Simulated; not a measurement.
# CsAsF6: what the fields show

The calculation's input:

```
crystal:
  lattice:
    - [-0.0198765559, 4.6483793952, 4.682974209]
    - [4.7332377583, -0.0452062086, 4.7083038616]
    - [4.6951831585, 4.635654448, -0.0071516087]
  atoms:
    - { symbol: Cs, position: [-0.0105447114, -0.0357075967, 0.0211169781] }
    - { symbol: As, position: [0.5216695896, 0.5172262715, 0.47815609] }
    - { symbol: F, position: [0.3102681592, 0.7147539245, 0.2769394179] }
    - { symbol: F, position: [0.2687352388, 0.384950044, 0.7391949822] }
    - { symbol: F, position: [0.7393147243, 0.2856077101, 0.3514646856] }
    - { symbol: F, position: [0.7092612816, 0.2656108239, 0.7290262776] }
    - { symbol: F, position: [0.3302506201, 0.6848997621, 0.724382829] }
    - { symbol: F, position: [0.6985429335, 0.6818506706, 0.2929192982] }
kpoints:
  mp_grid: { grid: [4, 4, 4] }
hamiltonian:
  xc: pbesol
scf:
  occupations: { method: fermi_dirac, width: 0.05 }
relax:
  f_tol: 0.01
  cell: {}
  max_steps: 120
output:
  write_density: true
  write_potential: true
  elf: true
  volumetric_format: npy
```

Command:

```sh
dft run input.yaml --threads 4 --pin off --max-ram 4608MiB --backend cpu --events-out ev --progress --plain --runs-dir out
```

Below, planes, directions and counts refer to the conventional cell (a = 5.62 Å, b = 5.78 Å, c = 5.87 Å, α = 92.36°, β = 114.50°, γ = 115.20°).

The fields are those of the run's last geometry, not of the input's.

Space group P-1; a cell that goes back to a database of computed crystals (as listed there, or changed since), not necessarily the ambient phase; started from the LiVF6-225 prototype, which need not be the ambient phase; changed on purpose from its base cell (shaken).

Method: DFT, PBEsol, plane waves, PAW.

In a PAW calculation such maps are meaningful between the atoms, not at the nuclei.

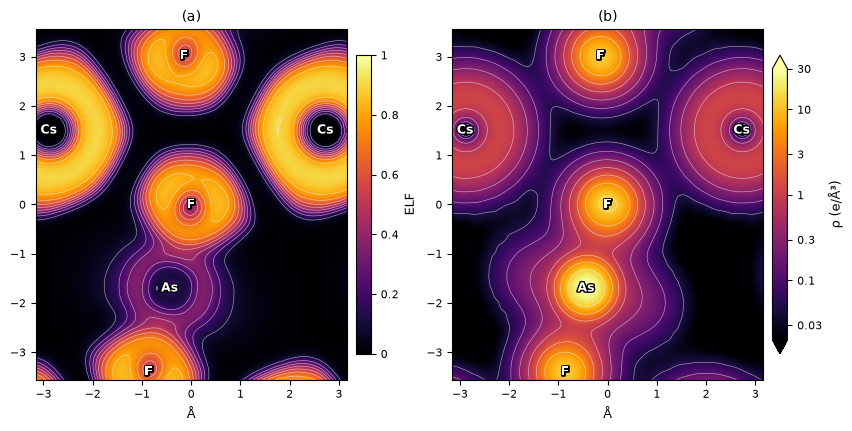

Figure 1. (a) electron localisation function; (b) valence charge density (pseudo) on the (011̄) plane of the conventional cell.

**Read the bonding off the picture.**

- The plane passes through Cs, As and F nuclei.
- As–F (1.76 Å): ρ is about 1.1 e/Å³ halfway; the ELF peaks at about 0.75 in the valence shell of F, 0.6 Å from its nucleus, and is about 0.55 at the midpoint.
- Cs–F (3.12 Å): the density is about 0.1 e/Å³ at the midpoint, with its minimum of 0.07 e/Å³ about 1.8 Å from Cs; the ELF is about 0.15 at the midpoint and 0 at its lowest between the atoms: a largely ionic contact.
- Between the atoms the lowest density in this plane is 0.003 e/Å³.
- The features right at Cs lie inside the PAW spheres, where the map follows smoothed inner orbitals and isn't to be read closely.

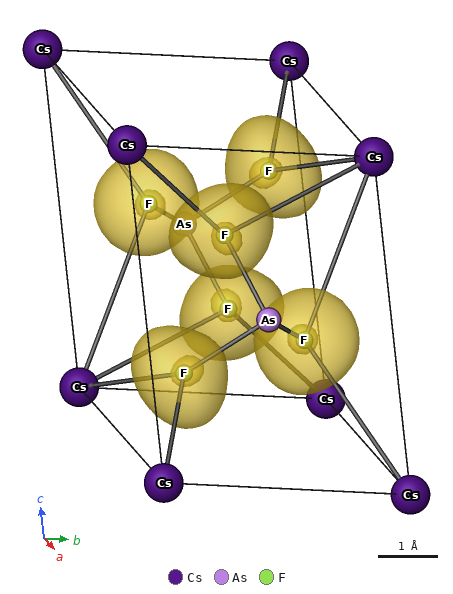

Figure 2. Isosurface of the electron localisation function at 0.65 (yellow), seen slightly off an axis. Only the valence region is drawn (cores and ρ < 0.01 e/Å³ removed). Sticks mark near contacts.

**What do the ELF domains correspond to?**

At this value the surface marks out six regions wrapped around F (the valence shell of each), counted in one cell of 8 atoms. Any copies at cell faces, edges or corners count once. Profiles from the grid: As–F (1.75 Å): the ELF peaks at about 0.75 in the valence shell of F, 0.6 Å from its nucleus, and is about 0.55 at the midpoint.

**Does the calculation make it a metal, or give it a gap?**

It is gapped, with a Kohn–Sham gap of 5.6 eV at the computed k-points (the band edges may lie off the mesh, which would make the gap smaller).

Timing: the PBEsol relaxation behind this (8 atoms in its input) took 4.8 min on 4 threads of Arm Neoverse V2, with a peak memory of 0.72 GiB. The host was shared with other jobs. The program was a development build.
